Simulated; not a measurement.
Ti5Ge3

```xyz
16
Lattice="7.5370 0.0000 0.0000 -3.7685 6.5272 0.0000 0.0000 0.0000 5.1708" Properties=species:S:1:pos:R:3 pbc="T T T"
Ti    0.0000    4.3515    0.0000
Ti    3.7685    2.1757    2.5854
Ti    3.7685    2.1757    0.0000
Ti    0.0000    4.3515    2.5854
Ti    1.8777    0.0000    1.2927
Ti    0.9388    1.6261    3.8781
Ti   -0.9388    1.6261    1.2927
Ti    5.6593    0.0000    3.8781
Ti    2.8297    4.9011    1.2927
Ti   -2.8297    4.9011    3.8781
Ge    4.5979    0.0000    1.2927
Ge    2.2990    3.9819    3.8781
Ge   -2.2990    3.9819    1.2927
Ge    2.9391    0.0000    3.8781
Ge    1.4695    2.5453    1.2927
Ge   -1.4695    2.5453    3.8781
```

Space group P6₃/mcm; computed pressure about 3 GPa in this cell; computed without spin polarisation.

Computed with an electronic-structure code, DFT, PBE, plane-wave PAW, default files, scalar-relativistic.

### What can the converged valence pseudo-density and electron localisation function tell about the bonding?

Ti–Ge (2.58 Å): ρ at the midpoint is about 0.31 e/Å³; the ELF is about 0.30 at the midpoint.
Ti–Ge (2.72 Å): ρ at the midpoint is about 0.27 e/Å³; the ELF is about 0.40 at the midpoint.

### Does the calculation give a band gap?

It has no gap at the Fermi level at this level of theory.

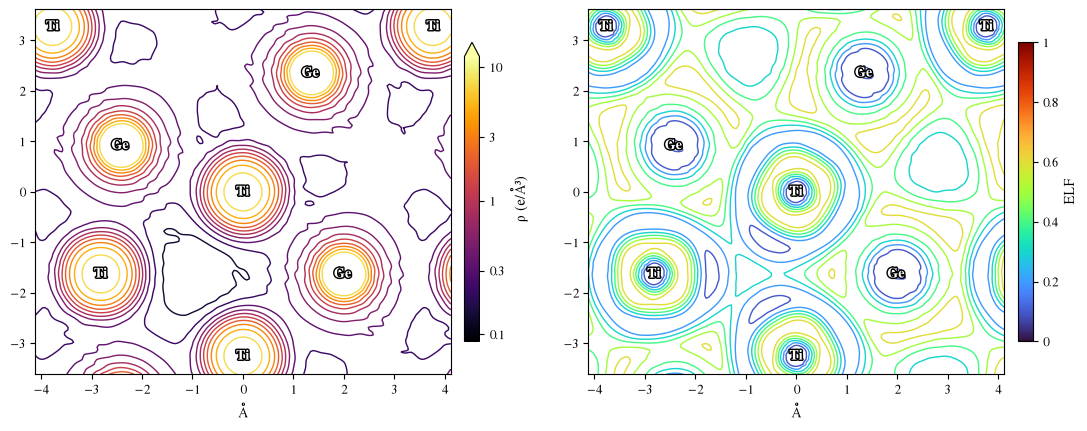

Computed valence pseudo-density and electron localisation function on the (001) plane of the conventional cell, in this order. 

Time and hardware: the run behind this (16 atoms in its input) took 36 s on 4 threads of Intel Xeon Platinum 8375C (Ice Lake), with a peak memory of 1.6 GiB. Command: `dft run input.yaml --threads 4 --pin off --max-ram 8192MiB --backend cpu --events-out ev --progress --plain --runs-dir out`. The host was shared, so the time is rough. The program was a development build.
